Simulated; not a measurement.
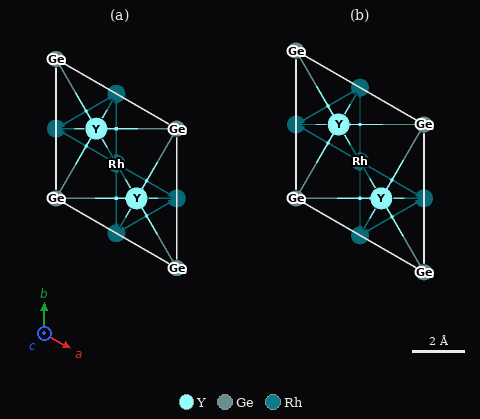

The structure of a crystal of Y₂GeRh₃ (built on the LaAl3Pd2 type) (coarse preliminary run) before (left) and after (right) a relaxation, at one scale.

Style: ball-and-stick. Shown: the cell of the calculation, along the c axis.

Case: LaAl3Pd2 type (P6/mmm, No. 191).

The calculation used an electronic-structure code, DFT PBE, scalar-relativistic, plane waves, PAW.

Input
```yaml
crystal:
  lattice:
    - [5.427832107, 0.0, 0.0]
    - [-2.7139160535, 4.7006404922, 0.0]
    - [0.0, 0.0, 4.1650393373]
  atoms:
    - { symbol: "Y", position: [0.3333333333, 0.6666666667, 0.0] }
    - { symbol: "Y", position: [0.6666666667, 0.3333333333, 0.0] }
    - { symbol: Ge, position: [0.0, 0.0, 0.0] }
    - { symbol: Rh, position: [0.5, 0.0, 0.5] }
    - { symbol: Rh, position: [0.5, 0.5, 0.5] }
    - { symbol: Rh, position: [0.0, 0.5, 0.5] }
basis:
  ecutwfc: 420
kpoints:
  mp_grid: { grid: [6, 6, 4] }
hamiltonian:
  xc: pbe
scf:
  occupations: { method: gaussian, width: 0.1 }
  lower_state_search: "off"
output:
  forces: true
  stress: true
  eigenvalues: true
relax:
  adjacent_minimum: "off"
  f_tol: 0.04
  max_steps: 70
  cell: { stress_tol: 0.4 }
```

Launched with:
```bash
dft run input.yaml --threads 1 --pin off --max-ram 2560MiB --backend cpu --events-out ev --progress --plain --runs-dir out
```

Describe what moved and what it gained.

After 3 accepted moves (4 points after the start) the energy has fallen by 1.208 eV per cell of the calculation. All forces vanish by symmetry, so only the cell relaxes. Pressure: 22.93 GPa at the start and 0.09 GPa at the end. At 1 point the geometry stayed and the basis and grid were re-selected for the new cell (energy shift of 7.9 meV per cell of the calculation at most each time). The atoms keep their places relative to the cell (all moves are under 0.005 Å). Cell: a = b 5.428 → 5.750 Å (+5.9 %), c 4.165 → 4.397 Å (+5.6 %). Volume +18.5 %. Some distances before and after: Y1–Ge3 3.134 → 3.320 Å, Y1–Y2 3.134 → 3.320 Å, Rh4–Rh5 2.714 → 2.875 Å, Y1–Rh4 2.606 → 2.755 Å. The space group stays P6/mmm (No. 191).

Limits of the set-up: the k-point mesh may be coarse for a cell with partly filled bands.

The PBE cell relaxation behind this (6 atoms in its input) took 37 s on one thread of Arm Neoverse V2, with a peak memory of 0.46 GiB. The host was shared, so the time is rough. The program was a development build.
